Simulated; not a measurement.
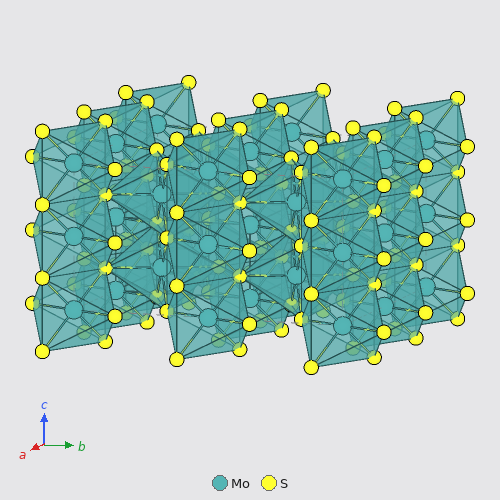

Polyhedra are drawn about Mo (bonds: Mo–S below 2.7 Å); other atoms are plain spheres.

The compound is MoS₂ (space group Pnnm, No. 58), taken as the end point of a relaxation with DFT, PBEsol, plane waves, PAW.

### What figure surrounds each Mo atom, and what does it share with the other drawn polyhedra?

Mo: MoS6 octahedron, sharing corners with eight neighbours and edges with two neighbours.

### What is the connectivity of the polyhedra: isolated, groups, chains, layers or framework?

They form a three-dimensional framework of corner- and edge-sharing octahedra.

### How far apart are the centres of linked polyhedra?

Centre to centre across a shared corner: 4.23 Å; across a shared edge: 3.10 Å.

Time and hardware: the PBEsol relaxation behind this (6 atoms in its input) took 47 s on 2 threads of AMD EPYC 7R13 (Zen 3), with a peak memory of 0.47 GiB. The host was shared with other jobs. The program was a development build.
